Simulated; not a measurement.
Nb

Input

```
crystal:
  lattice:
    - [-1.9147282163, 1.9149474417, 1.3809154173]
    - [1.9149474417, -1.9147282163, 1.3809154173]
    - [3.4945033759, 3.4945033759, -1.3805139055]
  atoms:
    - { symbol: Nb, position: [8.80706e-05, 0.9999119294, 1.0] }
    - { symbol: Nb, position: [0.7499119294, 0.2500880706, 0.5] }
hamiltonian:
  xc: pbe
  pseudopotentials:
    kind: paw_fr
    paw:
      Nb: "pseudopotentials/Nb.paw"
basis:
  ecutwfc: 420
  fft_grid_basis: typed
kpoints:
  mp_grid: { grid: [13, 13, 7], shift: [0, 0, 0] }
magnetization:
  noncollinear: true
  spin_orbit: true
scf:
  occupations: { method: fermi_dirac, width: 0.1 }
output:
  write_density: true
  write_potential: true
  elf: true
  volumetric_format: npy
```

Command:

```sh
dft run input.yaml --threads 1 --pin off --max-ram 3584MiB --backend cpu --events-out ev --progress --plain --runs-dir out
```

Below, planes, directions and counts refer to the conventional cell (a = 2.76 Å, b = 5.42 Å, c = 9.88 Å, α = 90.00°, β = 89.99°, γ = 90.00°).

Space group Fddd (the symbol depends on the tolerance); set up as Nb, beta-Sn type; a generated structure, not necessarily the stable one.

Theory: DFT, PBE, plane waves (420 eV) with PAW, fully relativistic with spin-orbit coupling.

Predict the valence pseudo-density and electron localisation function between the atoms.

Nb–Nb (2.76 Å): ρ is about 0.35 e/Å³ halfway; the ELF is about 0.30 at the midpoint; no localised pair shows between them.
Nb–Nb (3.04 Å): ρ is about 0.24 e/Å³ halfway; the ELF is about 0.25 at the midpoint: no shared electron pair shows on this line.

Does the calculation make it a metal, or give it a gap?

It is gapless in this calculation (a metal or semimetal).

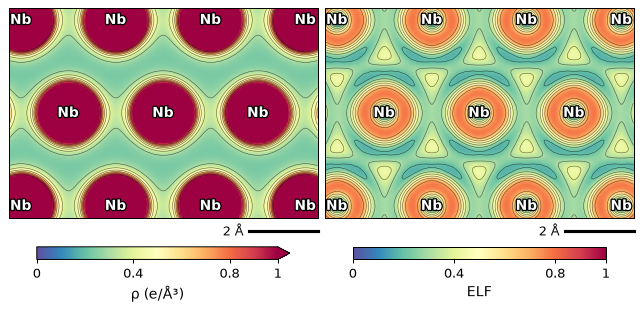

Computed valence pseudo-density and electron localisation function on the (001) plane of the conventional cell, in this order. 

Core electrons are frozen (PAW), and the valence fields are smoothed inside the atomic spheres.

The run behind this (2 atoms in its input) took 84 s of wall time on one thread of Intel Xeon Platinum 8259CL (Skylake/Cascade Lake). The host was shared, so the time is rough. The program was a development build.
